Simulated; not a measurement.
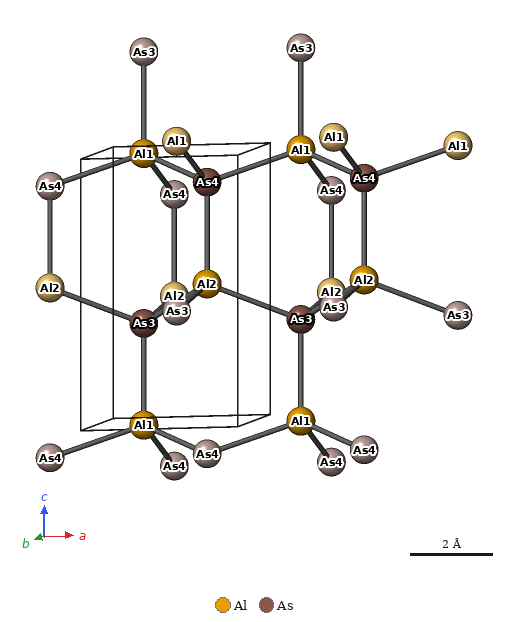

Figure 1. The structure (ball-and-stick view of the cell of the calculation, repeated 2 × 1 × 1, seen at an oblique angle; neighbours outside the cell are drawn fainter; atoms are numbered from 1 in the order of the input). Near neighbours in the crystal (not all of them lie inside the picture): Al has 4 As at 2.48 to 2.49 Å; As has 4 Al at 2.48 to 2.49 Å.

Band-structure calculation, with input and output: AlAs (part 1 of 2)

AlAs (4 atoms in the cell), computed with DFT, PBE, PAW with the program's default frozen-core files, scalar-relativistic, no spin polarisation.

It belongs to a series of runs on one base structure; here: PAW files in place of LAPW. Figures and captions count atoms from 1; the log counts them from 0 in places.

## What the program printed
```
Engine: dft, aarch64-unknown-linux-gnu
Pseudopotentials: kind: paw
Pseudopotential: Al, paw, valence charge 3, recommended cutoff 420 eV (normal), Al.paw
Pseudopotential: As, paw, valence charge 15, recommended cutoff 420 eV (normal), As.paw
Functional definition: PBE
  parameter kappa = 0.804
  parameter beta = 0.06672455060314922
  exchange = pbe_x(kappa = kappa, mu = beta*pi^2/3)
  correlation = pbe_c(beta = beta)
Crystal: 4 atoms, lattice volume = 93.987 Å³
Basis set: ecut = 420 eV, 1811 PW (Γ), exchange–correlation on 60×60×90 points (8 copies of the dense FFT grid, shifted against one another)
Bands: 22, of which v1, the nominal top of the filled ones, is band 18 counted from 1 (17 counted from 0)
Symmetry: 12 space group operations
Space group: P63mc (ITA 186), of the structure as read, at distance tolerance 4.5e-5 Å
k-points: 76 of 864 (time reversal used)
Non-local potential: Al, projectors of the file, l = 0: 2, l = 1: 2, l = 2: 1
Non-local potential: As, projectors of the file, l = 0: 2, l = 1: 2, l = 2: 3, l = 3: 1
PAW form: soft (Blöchl's): semilocal exchange-correlation on the pseudo side does not see the compensation charge
PAW one-centre angular grid: Al, 110 points (default); XC on 64 Gauss nodes
PAW one-centre angular grid: As, 590 points (default); XC on 64 Gauss nodes
Initial density: superposition of atomic densities (neutral atoms: chi_scale 0, normalization atom), corrected by the library's trained network
Initial wavefunctions: pseudopotential atomic-orbital guess
Functional: x = pbe(κ = 0.804, μ = 0.2195149727645171), c = pbe(β = 0.06672455060314922)
SCF iter   1: F=—  HF=-10789.210647 eV  |F-HF|=—  |Δ(HF+E_count)|=         —  Δρ=1.44e-3  dr2=3.53e-3  ethr=1.77e-3  ⟨swp⟩=6.1  Hψ=8231  notcnv=0
preconditioner: auto → Resta (q_TF=auto, 2.325 Å⁻¹)  ε∞=4.4  [insulator: Δε(μ)=1.681 eV  Ē_g=8.250 eV  σ=0.030 eV  W_gap=1.00  n_scr=22 (ndim 8)  ℏωp=15.3 eV  f_vac=0.021  D(μ)=0.00/eV (n_scr^D=0)  ε∞_Penn≈4.4]
SCF iter   2: F=—  HF=-10789.209575 eV  |F-HF|=—  |Δ(HF+E_count)|=   1.07e-3  Δρ=7.65e-4  dr2=1.02e-3  ethr=9.81e-6  ⟨swp⟩=1.3  Hψ=2347  notcnv=0
SCF iter   3: F=—  HF=-10789.209547 eV  |F-HF|=—  |Δ(HF+E_count)|=   2.86e-5  Δρ=1.76e-4  dr2=3.87e-5  ethr=2.83e-6  ⟨swp⟩=2.0  Hψ=2287  notcnv=0
SCF iter   4: F=—  HF=-10789.209572 eV  |F-HF|=—  |Δ(HF+E_count)|=   2.54e-5  Δρ=8.55e-5  dr2=1.36e-5  ethr=1.08e-7  ⟨swp⟩=2.0  Hψ=3040  notcnv=0
SCF iter   5: F=—  HF=-10789.209574 eV  |F-HF|=—  |Δ(HF+E_count)|=   2.18e-6  Δρ=3.97e-5  dr2=2.92e-6  ethr=3.76e-8  ⟨swp⟩=3.0  Hψ=3051  notcnv=0
SCF iter   6: F=—  HF=-10789.209575 eV  |F-HF|=—  |Δ(HF+E_count)|=   9.38e-7  Δρ=9.40e-6  dr2=1.28e-7  ethr=8.11e-9  ⟨swp⟩=2.0  Hψ=3040  notcnv=0
SCF iter   7: F=-10789.209575 eV  HF=-10789.209575 eV  |F-HF|=5.65e-9  |Δ(HF+E_count)|=   1.60e-7  Δρ=1.67e-6  dr2=3.69e-9  ethr=2.78e-10  ⟨swp⟩=8.6  Hψ=10662  notcnv=0
SCF 1 converged in 7 iterations: F = -10789.209575 eV  dr2 = 3.69e-9
  greatest PAW one-centre occupation: 0.999 electrons in one spin orbital (limit 2), on the As atom at site 3 (counted from 0), in its partial waves of l = 2
```

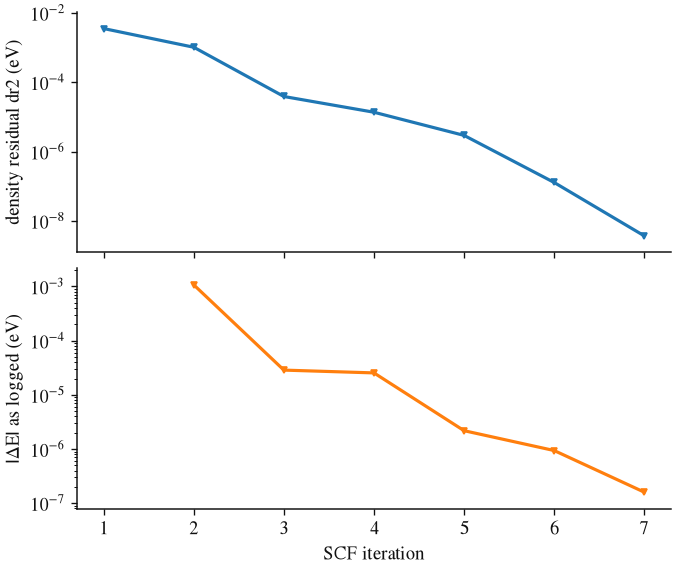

Figure 2. Convergence of the self-consistent field: density residual dr2 and size of the energy change against the SCF iteration. The residual falls at every step.

```
NSCF: frozen V_eff on 113 k-points
SCF converged after 7 iterations
Free energy (F): -10789.209575 eV
Harris-Foulkes:  -10789.209575 eV  (|F-HF|=5.65e-9)
Internal energy: -10789.209575 eV  (E = F + TS)
E sigma→0 (E₀):  -10789.209575 eV
Fermi energy:    6.914664 eV
--- Per-component energies (eV) ---
  E_band       = -545.056087
  E_kinetic    = 251.605860
  E_local      = -4285.629879  (includes V_loc(G=0)·N_el)
  E_nonlocal   = -1320.112962
  E_hartree    = 2284.838997
  E_xc         = -237.303056
  E_vxc        = -215.707722  (∫ρ·V_xc dr)
  E_paw        = -4606.078813  (= ΣΔE_a)
  E_vpaw       = 455.107659  (= ΣTr[D̂ρ^β])
  E_aug_tail   = 0.000012  (compensation charges beyond the density's cutoff)
  E_ewald      = -2876.529735
  E_smearing   = -0.000000  (= −TS)
  E_closure    = -0.000000  (closes the sum)
  Σ components = -10789.209575   (vs F -10789.209575, Δ=0.00e0)
--- Forces (eV/Å), atoms counted from 1 ---
  atom   1  Al    -0.00000000    -0.00000000    -0.00055896
  atom   2  Al    -0.00000000     0.00000000    -0.00055896
  atom   3  As    -0.00000000    -0.00000000     0.00055969
  atom   4  As     0.00000000     0.00000000     0.00055969
  max |Σ_I F_I| component: 1.46e-6 eV/Å
--- Stress (GPa, compression-positive) ---
       -0.009500      -0.000000       0.000000
        0.000000      -0.009500       0.000000
       -0.000000       0.000000      -0.002215
  P = ⅓ Tr σ = -0.0071 GPa (-0.071 kbar)
--- PAW observables at the nuclei: V_zz in 10²¹ V/m², potentials from the cell's mean, atoms counted from 1 ---
  atom   1  Al V_zz =    +0.100941   η = 0.0000   by run symmetry: allowed
            electrostatic potential = -1227.014437 V   contact ρ = 10085.061808 e/Å³
  atom   2  Al V_zz =    +0.100941   η = 0.0000   by run symmetry: allowed
            electrostatic potential = -1227.014437 V   contact ρ = 10085.061808 e/Å³
  atom   3  As V_zz =    +0.745594   η = 0.0000   by run symmetry: allowed
            electrostatic potential = -4512.906588 V   contact ρ = 235487.254821 e/Å³
  atom   4  As V_zz =    +0.745594   η = 0.0000   by run symmetry: allowed
            electrostatic potential = -4512.906588 V   contact ρ = 235487.254821 e/Å³
--- Band table (eV; the first three rows and the last of 76) ---
  k-point 0: bands = ["-28.3855", "-28.3853", "-28.3833", "-28.3833", "-28.3828", "-28.3828", "-28.3745", "-28.3745", "-28.3740", "-28.3740", "-5.6944", "-4.3597", "0.5662", "5.1388", "5.1388", "5.9574", "6.0796", "6.0796", "7.7754", "7.8675", "10.0306", "10.0306"]
  k-point 1: bands = ["-28.3855", "-28.3853", "-28.3832", "-28.3832", "-28.3829", "-28.3829", "-28.3745", "-28.3745", "-28.3740", "-28.3740", "-5.6290", "-4.4897", "0.8425", "5.1632", "5.1906", "5.1906", "6.0014", "6.0014", "7.8653", "8.5221", "10.0931", "10.0931"]
  k-point 2: bands = ["-28.3854", "-28.3853", "-28.3832", "-28.3832", "-28.3829", "-28.3829", "-28.3744", "-28.3744", "-28.3741", "-28.3741", "-5.4390", "-4.7982", "1.5855", "3.8797", "5.3384", "5.3384", "5.8021", "5.8021", "8.1266", "8.8745", "10.2862", "10.2862"]
  k-point 75: bands = ["-28.3848", "-28.3848", "-28.3828", "-28.3828", "-28.3827", "-28.3827", "-28.3740", "-28.3740", "-28.3740", "-28.3740", "-3.9467", "-3.9467", "0.8168", "0.8168", "2.7771", "2.7771", "4.8030", "4.8030", "8.7418", "8.7418", "10.6821", "10.6821"]
--- Löwdin populations: 4 sites ---
  site symbol       q [e]
     0     Al      2.5971
     1     Al      2.5971
     2     As     15.3506
     3     As     15.3506
  spilling = 0.002901 (of n_electrons = 36.000000)
--- Bader charges: 4 sites ---
  site symbol  charge [e]  shift [e]
     0     Al      1.9529     0.0012
     1     Al      1.9529     0.0012
     2     As     -1.9529     0.0012
     3     As     -1.9529     0.0012
  estimated error of the sums over rays = 4.3e-4 e
```

## File bader_charges.tsv
```
# site	symbol	x_ang	y_ang	z_ang	partial_charge_e	electrons	volume_ang3	relative_density_drop	shared_charge_e	partial_wave_shift_e
# quadrature_error_electrons = 4.3e-4
0	Al	0.0000	2.3336	0.0048	1.95287	11.04713	8.47	-	1.95287	0.00116
1	Al	2.0209	1.1668	3.3265	1.95285	11.04715	8.47	-	1.95285	0.00116
2	As	0.0000	2.3336	2.4930	-1.95286	34.95286	38.52	-	-1.95286	0.00116
3	As	2.0209	1.1668	5.8146	-1.95286	34.95286	38.52	-	-1.95286	0.00116
```

## File dos.tsv
```
# E-E_F[eV]	g_bin_mean(E)[states/eV]	N(E)
# format = dft-dos/2
# fermi_ev = 6.914664
# fermi_mp_grid = 12 12 6
# fermi_mp_shift = 0 0 0
# g_bin_mean(E): the states in a bin one row spacing wide, centred on E, divided by that spacing. States that the method places at a single energy (under output.dos.method: tetrahedron, those of a tetrahedron whose four corners have one energy) are counted whole in the row whose bin holds that energy (on the edge of two bins, in the lower row). The sum of g_bin_mean over a run of rows, times the row spacing, is the number of states from half a spacing under the first of them to half a spacing over the last (a plain sum, not the trapezoid rule).
-14.000000	0.000000e0	2.000000e1
-13.800000	0.000000e0	2.000000e1
-13.600000	0.000000e0	2.000000e1
-13.400000	0.000000e0	2.000000e1
-13.200000	0.000000e0	2.000000e1
-13.000000	0.000000e0	2.000000e1
-12.800000	0.000000e0	2.000000e1
-12.600000	9.459514e-2	2.000002e1
-12.400000	5.013658e-1	2.006085e1
-12.200000	7.838393e-1	2.019117e1
-12.000000	1.054592e0	2.037438e1
-11.800000	1.361174e0	2.061457e1
-11.600000	1.788814e0	2.092460e1
-11.400000	2.589772e0	2.134422e1
-11.200000	3.759545e0	2.201116e1
-11.000000	3.880026e0	2.276922e1
-10.800000	4.186277e0	2.363204e1
-10.600000	0.000000e0	2.400000e1
-10.400000	0.000000e0	2.400000e1
-10.200000	0.000000e0	2.400000e1
-10.000000	0.000000e0	2.400000e1
-9.800000	0.000000e0	2.400000e1
-9.600000	0.000000e0	2.400000e1
-9.400000	0.000000e0	2.400000e1
-9.200000	0.000000e0	2.400000e1
-9.000000	0.000000e0	2.400000e1
-8.800000	0.000000e0	2.400000e1
-8.600000	0.000000e0	2.400000e1
-8.400000	0.000000e0	2.400000e1
-8.200000	0.000000e0	2.400000e1
-8.000000	0.000000e0	2.400000e1
-7.800000	0.000000e0	2.400000e1
-7.600000	0.000000e0	2.400000e1
-7.400000	0.000000e0	2.400000e1
-7.200000	0.000000e0	2.400000e1
-7.000000	0.000000e0	2.400000e1
-6.800000	0.000000e0	2.400000e1
-6.600000	0.000000e0	2.400000e1
-6.400000	5.498466e-2	2.400000e1
-6.200000	2.267569e0	2.416916e1
-6.000000	4.834978e0	2.492284e1
-5.800000	2.618717e0	2.574290e1
-5.600000	1.949294e0	2.614755e1
-5.400000	1.841912e0	2.654803e1
-5.200000	1.176700e0	2.684078e1
-5.000000	9.279431e-1	2.704616e1
-4.800000	7.662912e-1	2.721461e1
-4.600000	7.913160e-1	2.736173e1
-4.400000	1.138732e0	2.753925e1
-4.200000	2.240800e0	2.788617e1
-4.000000	1.830880e0	2.832488e1
-3.800000	1.740308e0	2.865447e1
-3.600000	2.309602e0	2.905274e1
-3.400000	2.415136e0	2.955657e1
-3.200000	2.371077e0	3.000813e1
-3.000000	2.940185e0	3.053923e1
-2.800000	3.553395e0	3.118386e1
-2.600000	3.192973e0	3.188120e1
-2.400000	3.875411e0	3.254166e1
-2.200000	4.535663e0	3.342084e1
-2.000000	3.636444e0	3.424802e1
-1.800000	2.684895e0	3.489489e1
-1.600000	1.767680e0	3.533277e1
-1.400000	1.289172e0	3.563283e1
-1.200000	8.314963e-1	3.584365e1
-1.000000	3.941043e-1	3.596684e1
-0.800000	2.233990e-2	3.600000e1
-0.600000	0.000000e0	3.600000e1
-0.400000	0.000000e0	3.600000e1
-0.200000	0.000000e0	3.600000e1
0.000000	0.000000e0	3.600000e1
0.200000	0.000000e0	3.600000e1
0.400000	0.000000e0	3.600000e1
0.600000	0.000000e0	3.600000e1
0.800000	5.847628e-4	3.600000e1
```

The run behind this (4 atoms in its input) took 54 s (wall time) on one thread of Arm Neoverse V2, with a peak memory of 0.46 GiB. Launch command: `dft run input.yaml --threads 1 --pin off --max-ram 3072MiB --backend cpu --events-out ev --progress --plain --runs-dir out`. The host was shared, and the program was a development build.
